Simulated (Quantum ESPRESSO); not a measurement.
# IrSe2 (I-42d) in Quantum ESPRESSO: reference runs

Aim: a first look at IrSe2 with PBE, on the cell as given.

Program: Quantum ESPRESSO 7.5. These are calculated values, not measurements. Logs are shortened: lines on timing, memory, paths and dates and some standing lists are left out, and cuts for length are marked.

## 1. Starting point

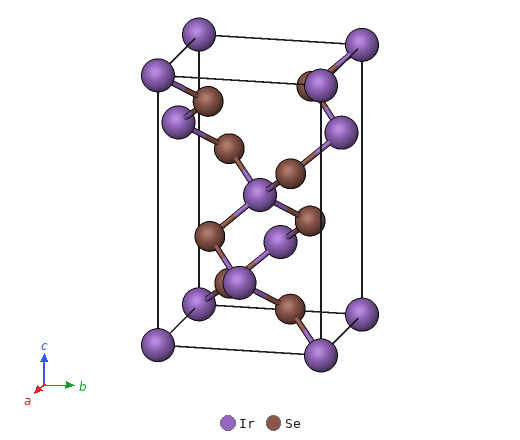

The structure, seen slightly off an axis (iridium purple, selenium brown).

The cell was built by a generator and needn't be a form met in nature.

## 2. Single point, PBE

File pw.in:

```
&CONTROL
  calculation = 'scf'
  prefix = 'pwscf'
  outdir = './tmp'
  pseudo_dir = './pseudo'
  tprnfor = .true.
  tstress = .true.
  disk_io = 'low'
/
&SYSTEM
  ibrav = 0
  nat = 6
  ntyp = 2
  ecutwfc = 55
  ecutrho = 440
  nbnd = 37
  occupations = 'smearing'
  smearing = 'fd'
  degauss = 0.00367493
/
&ELECTRONS
  conv_thr = 1.2d-09
  electron_maxstep = 120
  mixing_beta = 0.5
/
ATOMIC_SPECIES
Ir   192.2170 Ir_pbe_v1.2.uspp.F.UPF
Se    78.9710 Se_pbe_v1.uspp.F.UPF
CELL_PARAMETERS angstrom
  -2.9021802000    2.9021802000    4.8099083400
   2.9021802000   -2.9021802000    4.8099083400
   2.9021802000    2.9021802000   -4.8099083400
ATOMIC_POSITIONS crystal
Ir     0.7500000000    0.2500000000    0.5000000000
Ir     0.0000000000    0.0000000000    0.0000000000
Se     0.8750000000    0.8802620200    0.5052620200
Se     0.1197379800    0.6250000000    0.9947379800
Se     0.3750000000    0.3697379800    0.4947379800
Se     0.6302620200    0.1250000000    0.0052620200
K_POINTS automatic
7 7 7 0 0 0
```

File pp_density.in:

```
&INPUTPP
  prefix = 'pwscf'
  outdir = './tmp'
  filplot = 'density.dat'
  plot_num = 0
/
&PLOT
  nfile = 1
  filepp(1) = 'density.dat'
  iflag = 3
  output_format = 6
  fileout = 'density.cube'
/
```

File pp_potential.in:

```
&INPUTPP
  prefix = 'pwscf'
  outdir = './tmp'
  filplot = 'potential.dat'
  plot_num = 11
/
&PLOT
  nfile = 1
  filepp(1) = 'potential.dat'
  iflag = 3
  output_format = 6
  fileout = 'potential.cube'
/
```

Potentials or basis: SSSP 1.3 efficiency PBE.

The run is started by

```console
$ OMP_NUM_THREADS=1 pw.x -in pw.in > pw.out
$ OMP_NUM_THREADS=1 pp.x -in pp_density.in > pp_density.out
$ OMP_NUM_THREADS=1 pp.x -in pp_potential.in > pp_potential.out
```

pw.out:

```text
This program is part of the open-source Quantum ESPRESSO suite
     for quantum simulation of materials; please cite
[... 9 lines left out ...]
     --------------------
     sticks:   dense  smooth     PW     G-vecs:    dense   smooth      PW
     Sum        4923    2459    705               170369    60155    9195

     Using Slab Decomposition

     bravais-lattice index     =            0
     lattice parameter (alat)  =      11.9488  a.u.
     unit-cell volume          =    1093.5588 (a.u.)^3
     number of atoms/cell      =            6
     number of atomic types    =            2
     number of electrons       =        54.00
     number of Kohn-Sham states=           37
     kinetic-energy cutoff     =      55.0000  Ry
     charge density cutoff     =     440.0000  Ry
     scf convergence threshold =      1.2E-09
     mixing beta               =       0.5000
     number of iterations used =            8  plain     mixing
     Exchange-correlation= SLA  PW   PBE  PBE
                           (   1   4   3   4   0   0   0)

     celldm(1)=  11.948767  celldm(2)=   0.000000  celldm(3)=   0.000000
     celldm(4)=   0.000000  celldm(5)=   0.000000  celldm(6)=   0.000000

     crystal axes: (cart. coord. in units of alat)
               a(1) = (  -0.458987   0.458987   0.760699 )
               a(2) = (   0.458987  -0.458987   0.760699 )
               a(3) = (   0.458987   0.458987  -0.760699 )

     reciprocal axes: (cart. coord. in units 2 pi/alat)
               b(1) = ( -0.000000  1.089356  0.657291 )
               b(2) = (  1.089356 -0.000000  0.657291 )
               b(3) = (  1.089356  1.089356  0.000000 )

     PseudoPot. # 1 for Ir read from file:
     Ir_pbe_v1.2.uspp.F.UPF
     Pseudo is Ultrasoft + core correction, Zval = 15.0
     Generated by new atomic code, or converted to UPF format
     Using radial grid of  983 points,  7 beta functions with:
                l(1) =   0
                l(2) =   0
                l(3) =   1
                l(4) =   1
                l(5) =   1
                l(6) =   2
                l(7) =   2
     Q(r) pseudized with  8 coefficients,  rinner =    1.400   1.400   1.400
                                                       1.400   1.400

     PseudoPot. # 2 for Se read from file:
     Se_pbe_v1.uspp.F.UPF
     Pseudo is Ultrasoft + core correction, Zval =  6.0
     Generated by new atomic code, or converted to UPF format
     Using radial grid of  877 points,  6 beta functions with:
                l(1) =   0
                l(2) =   0
                l(3) =   1
                l(4) =   1
                l(5) =   2
                l(6) =   2
     Q(r) pseudized with  8 coefficients,  rinner =    1.300   1.300   1.300
                                                       1.300   1.300

     atomic species   valence    mass     pseudopotential
     Ir               15.00   192.21700     Ir( 1.00)
     Se                6.00    78.97100     Se( 1.00)

      8 Sym. Ops. (no inversion) found ( 4 have fractional translation)

   Cartesian axes

     site n.     atom                  positions (alat units)
         1        Ir     tau(   1) = (   0.0000000   0.4589868   0.3803493  )
         2        Ir     tau(   2) = (   0.0000000   0.0000000   0.0000000  )
         3        Se     tau(   3) = (   0.2343238   0.2294934   0.9508732  )
         4        Se     tau(   4) = (   0.6884802   0.2246630  -0.1901746  )
         5        Se     tau(   5) = (   0.2246630   0.2294934   0.1901746  )
         6        Se     tau(   6) = (  -0.2294934   0.2343238   0.5705239  )

     number of k points=    40  Fermi-Dirac smearing, width (Ry)=  0.0037
                       cart. coord. in units 2pi/alat
        k(    1) = (   0.0000000   0.0000000   0.0000000), wk =   0.0058309
        k(    2) = (   0.1556223   0.1556223   0.0000000), wk =   0.0233236
        k(    3) = (   0.3112446   0.3112446   0.0000000), wk =   0.0233236
        k(    4) = (   0.4668669   0.4668669   0.0000000), wk =   0.0233236
        k(    5) = (   0.1556223  -0.0000000   0.0938987), wk =   0.0466472
        k(    6) = (   0.3112446   0.1556223   0.0938987), wk =   0.0932945
[... 32 lines left out ...]
        k(   39) = (  -0.0000000  -0.0000000   0.5633919), wk =   0.0116618
        k(   40) = (  -0.0000000   0.9337337  -0.0000000), wk =   0.0233236

     Dense  grid:   170369 G-vectors     FFT dimensions: (  80,  80,  80)

     Smooth grid:    60155 G-vectors     FFT dimensions: (  60,  60,  60)

     Initial potential from superposition of free atoms

     starting charge      52.9997, renormalised to      54.0000

     negative rho (up, down):  7.356E-01 0.000E+00
     Starting wfcs are   40 randomized atomic wfcs

     Self-consistent Calculation

     iteration #  1     ecut=    55.00 Ry     beta= 0.50
     Davidson diagonalization with overlap
     ethr =  1.00E-02,  avg # of iterations =  5.1

     negative rho (up, down):  6.267E-01 0.000E+00

     total energy              =    -535.94806013 Ry
     estimated scf accuracy    <       4.01522336 Ry

     iteration #  2     ecut=    55.00 Ry     beta= 0.50
     Davidson diagonalization with overlap
     ethr =  7.44E-03,  avg # of iterations =  2.0

     negative rho (up, down):  6.601E-01 0.000E+00

     total energy              =    -536.87588632 Ry
     estimated scf accuracy    <       8.61888971 Ry

     iteration #  3     ecut=    55.00 Ry     beta= 0.50
     Davidson diagonalization with overlap
     ethr =  7.44E-03,  avg # of iterations =  2.0

     negative rho (up, down):  6.473E-01 0.000E+00

     total energy              =    -537.90554533 Ry
     estimated scf accuracy    <       0.04880628 Ry

     iteration #  4     ecut=    55.00 Ry     beta= 0.50
     Davidson diagonalization with overlap
     ethr =  9.04E-05,  avg # of iterations =  4.5

     negative rho (up, down):  6.430E-01 0.000E+00

     total energy              =    -537.91587678 Ry
     estimated scf accuracy    <       0.03104643 Ry

     iteration #  5     ecut=    55.00 Ry     beta= 0.50
     Davidson diagonalization with overlap
     ethr =  5.75E-05,  avg # of iterations =  2.0

     negative rho (up, down):  6.423E-01 0.000E+00

     total energy              =    -537.92255603 Ry
     estimated scf accuracy    <       0.00720045 Ry
[... 28 lines left out ...]
     iteration #  9     ecut=    55.00 Ry     beta= 0.50
     Davidson diagonalization with overlap
     ethr =  7.71E-09,  avg # of iterations =  2.0

     negative rho (up, down):  6.428E-01 0.000E+00

     total energy              =    -537.92350919 Ry
     estimated scf accuracy    <       0.00000011 Ry

     iteration # 10     ecut=    55.00 Ry     beta= 0.50
     Davidson diagonalization with overlap
     ethr =  2.12E-10,  avg # of iterations =  6.7

     negative rho (up, down):  6.427E-01 0.000E+00

     total energy              =    -537.92350935 Ry
     estimated scf accuracy    <       0.00000004 Ry

     iteration # 11     ecut=    55.00 Ry     beta= 0.50
     Davidson diagonalization with overlap
     ethr =  6.93E-11,  avg # of iterations =  1.1

     negative rho (up, down):  6.427E-01 0.000E+00

     total energy              =    -537.92350935 Ry
     estimated scf accuracy    <          2.9E-09 Ry

     iteration # 12     ecut=    55.00 Ry     beta= 0.50
     Davidson diagonalization with overlap
     ethr =  5.45E-12,  avg # of iterations =  4.0

     negative rho (up, down):  6.427E-01 0.000E+00

     End of self-consistent calculation

          k = 0.0000 0.0000 0.0000 (  7497 PWs)   bands (ev):

   -42.5645 -42.5645 -42.5583 -42.5583 -42.4246 -42.4158  -7.3724  -6.2614
    -6.2614  -6.1257   1.0546   1.3530   2.0473   2.2135   2.2135   2.7023
     2.8925   2.9659   3.2415   3.2415   4.2191   4.2191   4.3133   4.6205
     5.6678   5.6678   6.3366   6.3566   6.4928   8.9612   8.9612   9.3248
     9.9669  11.7339  12.0713  14.9643  14.9643

          k = 0.1556 0.1556 0.0000 (  7517 PWs)   bands (ev):

   -42.5642 -42.5642 -42.5586 -42.5586 -42.4242 -42.4162  -7.2889  -6.3097
    -6.2968  -6.1424   1.1044   1.3977   2.0675   2.0872   2.2257   2.5860
     2.6347   2.8900   3.1942   3.3988   4.0526   4.1697   4.6515   4.9593
     5.3259   5.6335   6.5504   6.5929   6.8505   8.4558   8.8457   9.1001
    10.6656  11.9492  12.5653  14.5364  14.8715

          k = 0.3112 0.3112 0.0000 (  7532 PWs)   bands (ev):

   -42.5634 -42.5633 -42.5595 -42.5594 -42.4229 -42.4174  -7.0628  -6.4112
    -6.3730  -6.2229   1.1743   1.4887   1.8054   2.0091   2.2881   2.2949
     2.4399   2.7902   3.2377   3.5313   3.8379   4.1531   4.6381   5.0720
     5.7145   6.1389   6.8603   6.8613   7.5029   8.0903   8.5292   8.5956
    11.7728  12.2308  13.1909  13.2646  13.9373

          k = 0.4669 0.4669 0.0000 (  7558 PWs)   bands (ev):

   -42.5622 -42.5621 -42.5609 -42.5607 -42.4211 -42.4191  -6.7674  -6.5310
    -6.4235  -6.3684   1.2154   1.3670   1.7366   1.8681   2.1915   2.2283
     2.6118   2.7092   3.2551   3.3941   3.8635   4.0894   4.6762   4.8742
     6.3315   6.5883   7.1207   7.2952   8.0507   8.0948   8.1062   8.2787
    11.6633  11.8056  13.0114  13.2847  14.2413

          k = 0.1556-0.0000 0.0939 (  7504 PWs)   bands (ev):

   -42.5646 -42.5642 -42.5586 -42.5581 -42.4243 -42.4161  -7.3156  -6.2930
    -6.2768  -6.1457   1.0637   1.3484   1.9875   2.1467   2.2027   2.6161
     2.7497   3.0401   3.2127   3.3042   4.0953   4.3360   4.4750   4.8798
     5.4981   5.5594   6.4397   6.4766   6.7828   8.5922   8.8212   9.2103
    10.4964  11.9764  12.2554  14.5441  14.6997

          k = 0.3112 0.1556 0.0939 (  7531 PWs)   bands (ev):

   -42.5644 -42.5633 -42.5596 -42.5584 -42.4234 -42.4169  -7.1596  -6.3830
    -6.3345  -6.1808   1.1270   1.4386   1.8944   2.0635   2.2148   2.3638
     2.5763   2.8308   3.2307   3.5128   3.9985   4.2045   4.6781   5.1245
     5.4641   5.7300   6.7287   6.7546   7.2565   8.1029   8.5946   8.9174
    11.3282  12.2776  13.1390  13.8429  14.1669
[... 243 lines left out ...]
   -42.5651 -42.5627 -42.5602 -42.5577 -42.4219 -42.4184  -6.8511  -6.5647
    -6.4526  -6.2136   1.0128   1.3217   1.7027   1.8859   2.1236   2.2138
     2.5066   2.9856   3.1710   4.0620   4.1258   4.7444   4.7543   5.2284
     5.2917   6.0201   6.5870   6.9053   7.3286   8.1359   8.1421   8.7802
    12.2204  13.0554  13.1543  13.8148  14.1391

          k = 0.1556 0.7781-0.0000 (  7539 PWs)   bands (ev):

   -42.5650 -42.5641 -42.5587 -42.5578 -42.4208 -42.4196  -6.7267  -6.6576
    -6.4081  -6.2855   0.9470   1.0490   1.7437   1.7849   2.1278   2.1851
     2.6368   2.7996   3.5812   3.9265   4.4403   4.6277   4.8624   5.0320
     5.7733   6.2093   6.5538   6.9420   7.3355   7.8562   8.3280   8.5405
    12.3516  12.5248  12.9454  13.5781  13.8432

          k =-0.0000-0.0000 0.5634 (  7550 PWs)   bands (ev):

   -42.5655 -42.5655 -42.5573 -42.5573 -42.4212 -42.4193  -6.8934  -6.6132
    -6.2707  -6.2707   0.7661   0.8215   1.6177   1.7845   2.2500   2.2500
     2.6866   2.6866   3.9417   4.1898   4.8477   4.9884   4.9884   4.9972
     5.5410   5.6930   6.7157   6.7157   7.7508   7.7508   7.9684   8.3094
    12.2853  12.5956  12.8723  12.8723  12.9739

          k =-0.0000 0.9337-0.0000 (  7543 PWs)   bands (ev):

   -42.5655 -42.5652 -42.5576 -42.5573 -42.4204 -42.4200  -6.7462  -6.7297
    -6.3176  -6.2640   0.8100   0.8445   1.6893   1.7007   2.2192   2.2527
     2.6473   2.7068   3.9231   4.0862   4.7824   4.9425   4.9684   5.1007
     5.5390   5.8192   6.6768   6.9051   7.4041   7.6743   8.2505   8.3353
    12.5349  12.6691  12.7556  12.9239  13.0961

     the Fermi energy is     6.8263 ev

!    total energy              =    -537.92350935 Ry
     estimated scf accuracy    <          2.1E-11 Ry
     smearing contrib. (-TS)   =      -0.00385554 Ry
     internal energy E=F+TS    =    -537.91965381 Ry

     The total energy is F=E-TS. E is the sum of the following terms:
     one-electron contribution =    -200.19104770 Ry
     hartree contribution      =     121.64931901 Ry
     xc contribution           =    -219.23207456 Ry
     ewald contribution        =    -240.14585056 Ry

     convergence has been achieved in  12 iterations

     negative rho (up, down):  6.427E-01 0.000E+00

     Forces acting on atoms (cartesian axes, Ry/au):

     atom    1 type  1   force =    -0.00000000    0.00000000   -0.00000000
     atom    2 type  1   force =    -0.00000000    0.00000000    0.00000000
     atom    3 type  2   force =     0.00499445    0.00000000    0.00000000
     atom    4 type  2   force =     0.00000000   -0.00499445    0.00000000
     atom    5 type  2   force =    -0.00499445    0.00000000   -0.00000000
     atom    6 type  2   force =    -0.00000000    0.00499445   -0.00000000

     Total force =     0.009989     Total SCF correction =     0.000003

     Computing stress (Cartesian axis) and pressure

     negative rho (up, down):  6.427E-01 0.000E+00
          total   stress  (Ry/bohr**3)                   (kbar)     P=       -5.23
  -0.00005530   0.00000000  -0.00000000           -8.14        0.00       -0.00
   0.00000000  -0.00005530  -0.00000000            0.00       -8.14       -0.00
   0.00000000   0.00000000   0.00000398            0.00        0.00        0.59

=------------------------------------------------------------------------------=
   JOB DONE.
=------------------------------------------------------------------------------=
```

It took 3.5 min on 1 thread of AMD EPYC 9R14 (Zen 4), shared host; peak memory 0.94 GiB.

What came out:

```
Free energy            : -7318.8222 eV
Pressure               : -0.5 GPa
Largest force          : 0.128 eV/Å
Band gap on the k mesh : none (metal or under the smearing width)
```

Forces on the atoms (eV/Å):
```
Ir   0.000  0.000  0.000
Ir   0.000  0.000  0.000
Se   0.128  0.000  0.000
Se   0.000 -0.128  0.000
Se  -0.128  0.000  0.000
Se   0.000  0.128  0.000
```

Stress tensor (GPa, compression positive):
```
-0.81  0.00  0.00
 0.00 -0.81  0.00
 0.00  0.00  0.06
```

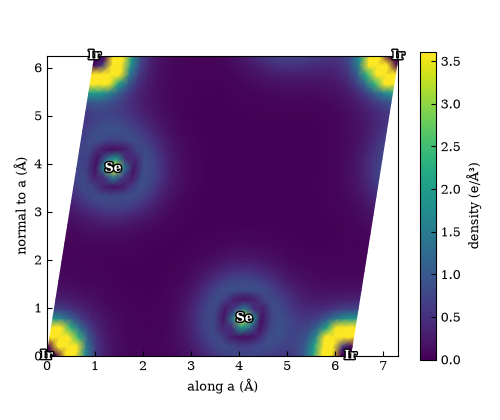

Electron density as the program wrote it (valence pseudo-density) in the ab plane at z = 0.000 (fractional), which holds Ir and Se.

The run has no spin-orbit coupling, so splittings on Ir are missing.
